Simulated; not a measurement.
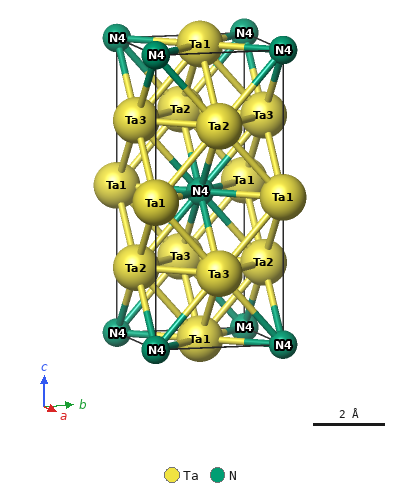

**Figure 1.** The input geometry (ball-and-stick view of the cell 2 times as large as that of the calculation, set on its symmetry axes, seen slightly off an axis; atoms are numbered from 1 in the order of the input).

# Ta3N: single-point calculation

System: Ta3N (I4/mmm, 4 atoms in the cell).
Method: DFT r2SCAN, scalar-relativistic, plane waves, PAW, spin-polarised.

The structure was built on a prototype by a generator; it need not be a known phase. It belongs to a series of runs on one base structure; here: TiAl3 (D0_22) type (I4/mmm, No. 139). Figures and captions count atoms from 1; the log counts them from 0 in places.

## The input
```yaml
crystal:
  lattice:
    - [-1.8876571203, 1.8876571203, 4.2165847362]
    - [1.8876571203, -1.8876571203, 4.2165847362]
    - [1.8876571203, 1.8876571203, -4.2165847362]
  atoms:
    - { symbol: Ta, position: [0.5, 0.5, 0.0], spin: 1.0 }
    - { symbol: Ta, position: [0.25, 0.75, 0.5], spin: 1.0 }
    - { symbol: Ta, position: [0.75, 0.25, 0.5], spin: 1.0 }
    - { symbol: "N", position: [0.0, 0.0, 0.0] }
basis:
  ecutwfc: 500
kpoints:
  mp_grid: { grid: [6, 6, 6] }
hamiltonian:
  xc: r2scan
scf:
  occupations: { method: gaussian, width: 0.1 }
  lower_state_search: "off"
output:
  forces: true
  stress: true
  eigenvalues: true
  populations: true
magnetization:
  spin_polarized: true
```

Launch command:
```bash
dft run input.yaml --threads 1 --pin off --max-ram 2560MiB --backend cpu --events-out ev --progress --plain --runs-dir out
```

## What the program printed
```
Engine: dft, x86_64-unknown-linux-gnu
Pseudopotentials: kind: paw
Pseudopotential: Ta, paw, valence charge 13, recommended cutoff 500 eV (meta_gga), Ta.paw
Pseudopotential: N, paw, valence charge 5, recommended cutoff 500 eV (meta_gga), N.paw
Functional definition: r2SCAN
  parameter k0 = 0.174
  parameter k1 = 0.065
  parameter a1 = 4.9479
  exchange = r2scan_x(k0 = k0, k1 = k1, a1 = a1)
  correlation = r2scan_c
Crystal: 4 atoms, lattice volume = 60.099 Å³
Basis set: ecut = 500 eV, 1555 PW (Γ), exchange–correlation on 160×160×160 points (64 copies of the dense FFT grid, shifted against one another)
Bands: 29, of which v1, the nominal top of the filled ones, is band 22 counted from 1 (21 counted from 0)
Symmetry: 16 space group operations
Space group: I4/mmm (ITA 139), of the structure as read, at distance tolerance 3.9e-5 Å
Magnetic group: BNS 139.531 (UNI 1191), of the structure as read, at distance tolerance 3.9e-5 Å
k-points: 30 of 216
Non-local potential: Ta, projectors of the file, l = 0: 3, l = 1: 2, l = 2: 2, l = 3: 1
Non-local potential: N, projectors of the file, l = 0: 2, l = 1: 2, l = 2: 1
PAW form: soft (Blöchl's): semilocal exchange-correlation on the pseudo side does not see the compensation charge
PAW frozen core: Ta, regenerated for the run's functional (the file was generated under x = pbe(κ = 0.804, μ = 0.2195149727645171), c = pbe(β = 0.06672455060314922))
PAW frozen core: N, regenerated for the run's functional (the file was generated under x = pbe(κ = 0.804, μ = 0.2195149727645171), c = pbe(β = 0.06672455060314922))
PAW one-centre angular grid: Ta, 590 points (default); XC on 160 Gauss nodes
PAW one-centre angular grid: N, 302 points (default); XC on 160 Gauss nodes
Initial density: superposition of atomic densities (chi_scale 0.1, normalization cell, long waves kept (reshape's long-wave potential 0.01 eV rms))
Starting moments: Σ|m| = 3 μB on 3 of 4 sites
Initial wavefunctions: pseudopotential atomic-orbital guess
Functional: x = r2scan, c = r2scan; τ floored in thin density (d = 2e-4 eV/Å³)
SCF iter   1: F=-30197.485366 eV  HF=-30216.609612 eV  |F-HF|=1.91e1  |Δ(HF+E_count)|=         —  Δρ=8.20e-2 (↑7.54e-2 ↓8.20e-2)  dr2=2.27e1  dr2_τ=2.49e-1  dr2_m=7.07e-1  M=0.990 μB ∫|m|=1.063 μB  β_m=0.30  ethr=3.10e-3  ⟨swp⟩=5.9  Hψ=7685  notcnv=0
preconditioner: auto → Kerker (q_TF=auto, 2.590 Å⁻¹)  [metal: Δε(μ)=0.050 eV  Ē_g=6.432 eV  σ=0.100 eV  W_gap=0.27  n_scr=14 (ndim 8)  ℏωp=21.4 eV  f_vac=0.000  D(μ)=2.14/eV (n_scr^D=14)]
spin=Collinear: Kerker preconditioning applied to the charge; magnetization (m = ρ↑ − ρ↓) channel mixes plain (no charge-response kernel on spin).
SCF iter   2: F=-30210.601330 eV  HF=-30213.868298 eV  |F-HF|=3.27e0  |Δ(HF+E_count)|=    2.74e0  Δρ=4.20e-2 (↑3.90e-2 ↓4.20e-2)  dr2=4.86e0  dr2_τ=5.33e-2  dr2_m=3.80e-1  M=0.870 μB ∫|m|=0.956 μB  β_m=0.30  ethr=3.10e-3  ⟨swp⟩=3.0  Hψ=3572  notcnv=0  defer=87  κ⁻¹=1.0e0(r=1)
SCF iter   3: F=-30213.484440 eV  HF=-30213.612717 eV  |F-HF|=1.28e-1  |Δ(HF+E_count)|=   2.56e-1  Δρ=2.68e-2 (↑2.68e-2 ↓2.63e-2)  dr2=8.41e-1  dr2_τ=3.56e-2  dr2_m=2.31e-1  M=0.663 μB ∫|m|=0.720 μB  β_m=0.30  ethr=3.10e-3  ⟨swp⟩=3.2  Hψ=3130  notcnv=0  defer=86  κ⁻¹=2.2e-3(r=2)
SCF iter   4: F=-30213.429173 eV  HF=-30213.663339 eV  |F-HF|=2.34e-1  |Δ(HF+E_count)|=   5.06e-2  Δρ=2.09e-2 (↑1.76e-2 ↓2.09e-2)  dr2=3.84e-1  dr2_τ=1.01e-2  dr2_m=1.25e-1  M=0.594 μB ∫|m|=0.635 μB  β_m=0.30  ethr=1.91e-3  ⟨swp⟩=2.6  Hψ=3347  notcnv=0  defer=89  κ⁻¹=2.8e-4(r=3)
SCF iter   5: F=-30213.704086 eV  HF=-30213.659693 eV  |F-HF|=4.44e-2  |Δ(HF+E_count)|=   3.65e-3  Δρ=1.21e-2 (↑1.21e-2 ↓1.21e-2)  dr2=2.59e-2  dr2_τ=5.58e-3  dr2_m=7.40e-2  M=0.481 μB ∫|m|=0.522 μB  β_m=0.30  ethr=8.73e-4  ⟨swp⟩=2.1  Hψ=2983  notcnv=0  defer=87  κ⁻¹=2.3e-4(r=4)
SCF iter   6: F=-30213.714532 eV  HF=-30213.686571 eV  |F-HF|=2.80e-2  |Δ(HF+E_count)|=   2.69e-2  Δρ=9.04e-3 (↑9.04e-3 ↓8.65e-3)  dr2=5.95e-3  dr2_τ=6.51e-4  dr2_m=4.16e-2  M=0.425 μB ∫|m|=0.460 μB  β_m=0.30  ethr=5.90e-5  ⟨swp⟩=2.1  Hψ=2591  notcnv=0  defer=85  κ⁻¹=9.7e-6(r=5)
SCF iter   7: F=-30213.718072 eV  HF=-30213.702459 eV  |F-HF|=1.56e-2  |Δ(HF+E_count)|=   1.59e-2  Δρ=7.05e-3 (↑7.05e-3 ↓6.59e-3)  dr2=5.42e-3  dr2_τ=3.21e-4  dr2_m=2.45e-2  M=0.368 μB ∫|m|=0.399 μB  β_m=0.54  ethr=1.35e-5  ⟨swp⟩=1.3  Hψ=1910  notcnv=0  defer=85
Mixer restart at iter 7: flushing history
spin-set hold released at iteration 7 (site moments contracting): the magnetisation degrees of freedom join the quasi-Newton model from the next iteration; the mixer history was flushed
SCF iter   8: F=-30213.725068 eV  HF=-30213.718118 eV  |F-HF|=6.95e-3  |Δ(HF+E_count)|=   1.57e-2  Δρ=4.13e-3 (↑4.13e-3 ↓3.95e-3)  dr2=1.29e-3  dr2_τ=2.00e-4  dr2_m=8.68e-3  M=0.284 μB ∫|m|=0.310 μB  β_m=0.78  ethr=1.23e-5  ⟨swp⟩=1.5  Hψ=2136  notcnv=0  defer=85  κ⁻¹=1.0e0(r=1)
SCF iter   9: F=-30213.730643 eV  HF=-30213.728942 eV  |F-HF|=1.70e-3  |Δ(HF+E_count)|=   1.08e-2  Δρ=1.11e-3 (↑1.07e-3 ↓1.11e-3)  dr2=6.24e-4  dr2_τ=1.87e-5  dr2_m=5.34e-4  M=0.140 μB ∫|m|=0.158 μB  β_m=1.20  ethr=2.93e-6  ⟨swp⟩=2.2  Hψ=3245  notcnv=0  defer=85  κ⁻¹=2.2e-2(r=2)
SCF iter  10: F=-30213.732722 eV  HF=-30213.732146 eV  |F-HF|=5.76e-4  |Δ(HF+E_count)|=   3.20e-3  Δρ=5.53e-4 (↑5.53e-4 ↓5.02e-4)  dr2=3.68e-4  dr2_τ=8.71e-6  dr2_m=8.18e-5  M=0.056 μB ∫|m|=0.063 μB  β_m=0.76  ethr=1.42e-6  ⟨swp⟩=2.1  Hψ=3315  notcnv=0  defer=85  κ⁻¹=6.6e-3(r=3)
SCF iter  11: F=-30213.733169 eV  HF=-30213.733039 eV  |F-HF|=1.30e-4  |Δ(HF+E_count)|=   8.93e-4  Δρ=2.56e-4 (↑2.56e-4 ↓2.32e-4)  dr2=1.28e-4  dr2_τ=1.23e-6  dr2_m=1.13e-5  M=-0.006 μB ∫|m|=0.009 μB  β_m=0.86  ethr=8.35e-7  ⟨swp⟩=2.1  Hψ=3246  notcnv=0  defer=85  κ⁻¹=1.9e-3(r=4)
SCF iter  12: F=-30213.733197 eV  HF=-30213.733189 eV  |F-HF|=8.36e-6  |Δ(HF+E_count)|=   1.49e-4  Δρ=1.40e-4 (↑1.07e-4 ↓1.40e-4)  dr2=4.46e-5  dr2_τ=2.87e-7  dr2_m=1.77e-6  M=-0.005 μB ∫|m|=0.006 μB  β_m=1.20  ethr=2.92e-7  ⟨swp⟩=2.0  Hψ=2545  notcnv=0  defer=85  κ⁻¹=6.1e-4(r=5)
SCF iter  13: F=-30213.733194 eV  HF=-30213.733160 eV  |F-HF|=3.41e-5  |Δ(HF+E_count)|=   2.81e-5  Δρ=8.77e-5 (↑8.43e-5 ↓8.77e-5)  dr2=2.22e-6  dr2_τ=2.69e-7  dr2_m=3.51e-6  M=-0.012 μB ∫|m|=0.013 μB  β_m=0.88  ethr=1.01e-7  ⟨swp⟩=2.0  Hψ=2763  notcnv=0  defer=85  κ⁻¹=2.8e-4(r=6)
SCF iter  14: F=-30213.733213 eV  HF=-30213.733199 eV  |F-HF|=1.40e-5  |Δ(HF+E_count)|=   3.90e-5  Δρ=3.34e-5 (↑3.34e-5 ↓2.68e-5)  dr2=7.56e-7  dr2_τ=1.62e-8  dr2_m=2.76e-7  M=-0.003 μB ∫|m|=0.003 μB  β_m=0.30  ethr=5.05e-9  ⟨swp⟩=3.0  Hψ=3496  notcnv=0  defer=85  κ⁻¹=2.7e-5(r=7)
SCF iter  15: F=-30213.733215 eV  HF=-30213.733212 eV  |F-HF|=2.57e-6  |Δ(HF+E_count)|=   1.27e-5  Δρ=1.54e-5 (↑1.54e-5 ↓1.19e-5)  dr2=2.02e-7  dr2_τ=3.09e-9  dr2_m=3.65e-8  M=0.000 μB ∫|m|=0.001 μB  β_m=0.98  ethr=1.72e-9  ⟨swp⟩=2.8  Hψ=3105  notcnv=0  defer=85  κ⁻¹=3.4e-6(r=8)
SCF iter  16: F=-30213.733215 eV  HF=-30213.733215 eV  |F-HF|=3.06e-7  |Δ(HF+E_count)|=   2.45e-6  Δρ=8.65e-6 (↑8.65e-6 ↓8.03e-6)  dr2=8.27e-8  dr2_τ=1.29e-9  dr2_m=1.24e-8  M=-0.000 μB ∫|m|=0.000 μB  β_m=0.81  ethr=2.27e-10  ⟨swp⟩=11.8  Hψ=8137  notcnv=0  κ⁻¹=3.8e-6(r=8)
iter 17 did not close the SCF: its close was put off for a magnetic moment that had not settled (scf_convergence_deferred on its scf_iter line)
SCF iter  17: F=-30213.733215 eV  HF=-30213.733215 eV  |F-HF|=1.09e-7  |Δ(HF+E_count)|=   2.40e-7  Δρ=3.12e-6 (↑3.12e-6 ↓3.09e-6)  dr2=1.14e-8  dr2_τ=2.27e-10  dr2_m=1.96e-9  M=0.000 μB ∫|m|=0.000 μB  β_m=1.20  ethr=1.88e-10  ⟨swp⟩=5.7  Hψ=6604  notcnv=0  κ⁻¹=6.6e-6(r=8)
iter 18 did not close the SCF: its close was put off for a magnetic moment that had not settled (scf_convergence_deferred on its scf_iter line)
SCF iter  18: F=-30213.733215 eV  HF=-30213.733215 eV  |F-HF|=7.44e-8  |Δ(HF+E_count)|=   4.28e-8  Δρ=1.53e-6 (↑1.45e-6 ↓1.53e-6)  dr2=2.45e-9  dr2_τ=5.86e-11  dr2_m=2.48e-10  M=0.000 μB ∫|m|=0.000 μB  β_m=0.95  ethr=2.60e-11  ⟨swp⟩=2.0  Hψ=5828  notcnv=0  κ⁻¹=2.9e-6(r=8)
iter 19 did not close the SCF: its close was put off for a magnetic moment that had not settled (scf_convergence_deferred on its scf_iter line)
SCF iter  19: F=-30213.733215 eV  HF=-30213.733215 eV  |F-HF|=2.18e-8  |Δ(HF+E_count)|=   5.66e-8  Δρ=9.45e-7 (↑7.36e-7 ↓9.45e-7)  dr2=6.60e-10  dr2_τ=1.58e-11  dr2_m=9.16e-11  M=-0.000 μB ∫|m|=0.000 μB  β_m=1.20  ethr=5.56e-12  ⟨swp⟩=1.7  Hψ=5138  notcnv=0  κ⁻¹=3.2e-6(r=8)
SCF iter  20: F=-30213.733215 eV  HF=-30213.733215 eV  |F-HF|=1.86e-10  |Δ(HF+E_count)|=   2.30e-8  Δρ=3.34e-7 (↑2.41e-7 ↓3.34e-7)  dr2=1.02e-10  dr2_τ=2.87e-12  dr2_m=1.05e-11  M=0.000 μB ∫|m|=0.000 μB  ethr=1.50e-12  ⟨swp⟩=1.0  Hψ=5442  notcnv=0
WARN: the starting moments were not kept: the SCF closed with an absolute magnetisation of 1.0e-5 μB, where they sum to 3 μB in size (3 sites). That is at most 0.1 of that sum. Measured as dr2_m measures the in/out step, that magnetisation stands 1.8e-11 eV from none, at or under the dr2_threshold of 1.0e-7 eV: it is no larger than a step whose dr2_m would equal this threshold. The system may hold no moment; this SCF shows only that its start led to no more than that. To try another start: raise the starting moments (crystal.atoms[].spin, magnetization.per_species, magnetization.initial_magnetization, or on a non-collinear deck that types none of these the spinor_matrix: blocks that start its atoms; where the total moment is fixed, keep their sum and leave initial_magnetization as it is; typed ones take the place of any that the run laid by itself, positive ones on a crystal's lanthanoids without a Hubbard term where scf.initial_density.shell_occupations: [] is typed) or, if the notice of its spin-set hold's release reads "site moments contracting" or "site moments show no strong build", lengthen the hold (scf.mixing.spin_hold: { on: { confirm: 4 } }). Each may lead to a state that holds a moment. A second SCF, from the converged charge density, with the starting moments and any scf.initial_density.shell_occupations laid on it anew, would have followed, and was not run: the deck does not ask for one (magnetization.retry_lost_moments is false, the default). To let it run, set magnetization.retry_lost_moments: true and run the deck again, where that key's refused combinations let it; where memory then withholds it, that run's warning says so.
SCF 1 converged in 20 iterations: F = -30213.733215 eV  dr2 = 1.02e-10
  greatest PAW one-centre occupation: 0.998 electrons in one spin orbital (limit 2), on the Ta atom at site 2 (counted from 0), in its partial waves of l = 0
```

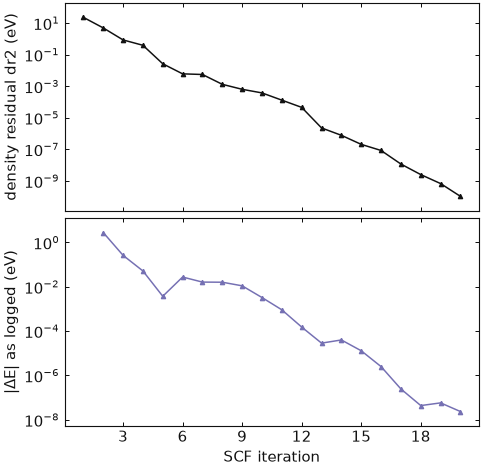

**Figure 2.** Convergence of the self-consistent field: density residual dr2 and size of the energy change against the SCF iteration. The residual falls at every step.

```
this state was not tested for a lower state beside it, because the mixer in use, unlike msr1, does not test its closes by its own steps (another_mixer; see scf.mixing.algorithm and scf.lower_state_search)
SCF converged after 20 iterations
Magnetization: 0.0000 μB (22.0000 up, 22.0000 down)
Absolute magnetization: 0.0000 μB (∫|ρ↑−ρ↓|, with the PAW one-centre terms)
Spin contamination: 0.0000 ħ² per cell (⟨S²⟩ above its minimum at these occupations)
Per-site moments (μB) at R_I (Å): [(3.053772376732932e-6, 1.1011894990133406), (6.262930402090471e-7, 1.1011894990133406), (6.262930402141798e-7, 1.1011894990133406), (-1.2201731614030354e-6, 1.1011894990133406)]
Free energy (F): -30213.733215 eV
Harris-Foulkes:  -30213.733215 eV  (|F-HF|=1.86e-10)
Internal energy: -30213.719967 eV  (E = F + TS)
E sigma→0 (E₀):  -30213.726591 eV
Entropy (-TS):   -0.013248 eV (-3.312 meV/atom)
Fermi energy:    18.400259 eV
--- Per-component energies (eV) ---
  E_band       = -328.032436
  E_kinetic    = 1230.583593
  E_local      = -1819.166594  (includes V_loc(G=0)·N_el)
  E_nonlocal   = 95.166916
  E_hartree    = 628.757996
  E_xc         = -672.246505
  E_vxc        = -750.743605  (∫ρ·V_xc dr)
  E_paw        = -25397.688973  (= ΣΔE_a)
  E_vpaw       = -380.549534  (= ΣTr[D̂ρ^β])
  E_aug_tail   = 0.000261  (compensation charges beyond the density's cutoff)
  E_vtau       = 39.160434  (kinetic-family band-sum trace: ∫τ·v_τ [+ j·A + Jᵃ·Aᵃ] dr)
  E_ewald      = -4276.828255
  E_core_change = -2.298405  (= ΣΔE_core)
  E_smearing   = -0.013248  (= −TS)
  E_closure    = 0.000000  (closes the sum)
  Σ components = -30213.733215   (vs F -30213.733215, Δ=0.00e0)
--- Forces (eV/Å), atoms counted from 1 ---
  atom   1  Ta    -0.00000000     0.00000000    -0.00000000
  atom   2  Ta    -0.00000000    -0.00000000     0.00000000
  atom   3  Ta     0.00000000    -0.00000000     0.00000000
  atom   4  N     -0.00000000     0.00000000     0.00000000
  max |Σ_I F_I| component: 1.73e-18 eV/Å
--- Stress (GPa, compression-positive) ---
        2.438489       0.000000      -0.000000
        0.000000       2.438489       0.000000
        0.000000       0.000000       7.177363
  P = ⅓ Tr σ = 4.0181 GPa (40.181 kbar)
--- Band table (eV; the first three rows and the last of 60) ---
  k-point 0 ↑: bands = ["-51.0958", "-50.9089", "-50.7681", "-17.6068", "-17.5450", "-17.5450", "-17.0568", "-17.0568", "-16.7587", "-16.2149", "-16.1547", "-16.1547", "2.7685", "11.7494", "13.0245", "14.3013", "14.3013", "14.8785", "15.9193", "16.2715", "17.1376", "18.0769", "18.0769", "19.5153", "19.5153", "20.9347", "21.0052", "21.7282", "23.1906"]
  k-point 1 ↑: bands = ["-51.0653", "-50.9068", "-50.7998", "-17.7296", "-17.3982", "-17.2111", "-17.1958", "-17.0826", "-16.6479", "-16.5670", "-16.2510", "-16.1274", "3.0075", "11.8665", "13.5035", "13.7059", "14.2717", "15.6426", "16.1838", "17.1215", "17.3032", "17.6944", "17.9884", "18.7731", "20.3960", "21.1343", "21.5354", "22.4023", "22.6713"]
  k-point 2 ↑: bands = ["-51.0063", "-50.9004", "-50.8628", "-17.8944", "-17.4237", "-17.4166", "-17.1279", "-17.0368", "-16.5236", "-16.4509", "-16.3778", "-16.0766", "3.2782", "11.8817", "13.8528", "14.2609", "14.9833", "15.1917", "15.7912", "17.0996", "17.5986", "18.3172", "18.7318", "19.1559", "20.3083", "21.3882", "21.7017", "21.7565", "22.5671"]
  k-point 29 ↓: bands = ["-51.0241", "-50.9819", "-50.7683", "-17.6903", "-17.6903", "-17.1416", "-16.8592", "-16.8592", "-16.7423", "-16.7402", "-16.1955", "-16.1955", "3.1034", "11.1766", "12.9826", "15.1263", "15.1263", "15.1352", "15.1962", "15.3210", "15.3210", "16.2070", "18.5457", "20.0344", "20.7401", "21.3753", "22.2973", "22.2973", "24.2449"]
--- Löwdin populations: 4 sites ---
  site symbol       q [e]    m [muB]
     0     Ta     12.6610     0.0000
     1     Ta     12.6716     0.0000
     2     Ta     12.6716     0.0000
     3      N      5.7652    -0.0000
  spilling = 0.005238 (of n_electrons = 44.000000)
```

## File populations.tsv
```
# site	symbol	l	j	q_up	q_dn
# orbitals = lowdin
# n_electrons = 44.000000
# spilling = 0.005238
0	Ta	0_5S	-	0.974671	0.974671
0	Ta	0_6S	-	0.356237	0.356236
0	Ta	1_5P	-	2.984690	2.984690
0	Ta	2_5D	-	2.014927	2.014923
1	Ta	0_5S	-	0.970405	0.970405
1	Ta	0_6S	-	0.372879	0.372879
1	Ta	1_5P	-	2.979753	2.979753
1	Ta	2_5D	-	2.012780	2.012778
2	Ta	0_5S	-	0.970405	0.970405
2	Ta	0_6S	-	0.372879	0.372879
2	Ta	1_5P	-	2.979753	2.979753
2	Ta	2_5D	-	2.012780	2.012778
3	N	0_2S	-	0.907696	0.907696
3	N	1_2P	-	1.974917	1.974918
```

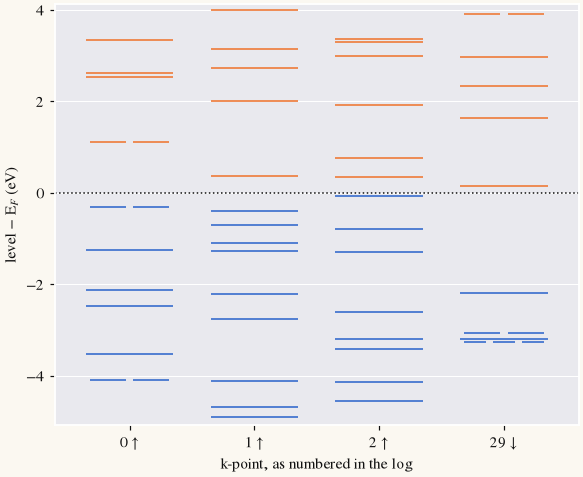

**Figure 3.** Kohn–Sham levels near the Fermi level (dotted) at the few k-points that the log prints; levels within 0.02 eV of each other stand side by side. The system is metallic on the full mesh.

## Key numbers

- outcome: converged
- space group (tolerance 0.01 Å): I4/mmm (139)
- electrons treated: 44
- free energy: −30213.7332 eV
- Fermi energy: 18.400 eV
- gap on the k-point mesh: none (metallic)
- net moment of the cell: 0.00 μB
- integrated absolute moment: 0.00 μB
- pressure: 4.02 GPa
- largest force (length of the vector): under 0.001 eV/Å
- hardware: 1 thread of Intel Xeon (Granite Rapids), 192 GiB of memory available, shared host
- wall time: 19 s
- peak memory: 0.73 GiB

## Notes

The electronic state found may not be the lowest one. The program warns: starting moments were lost or changed; no lower state was ruled out. Spin–orbit coupling is left out, which matters for Ta.
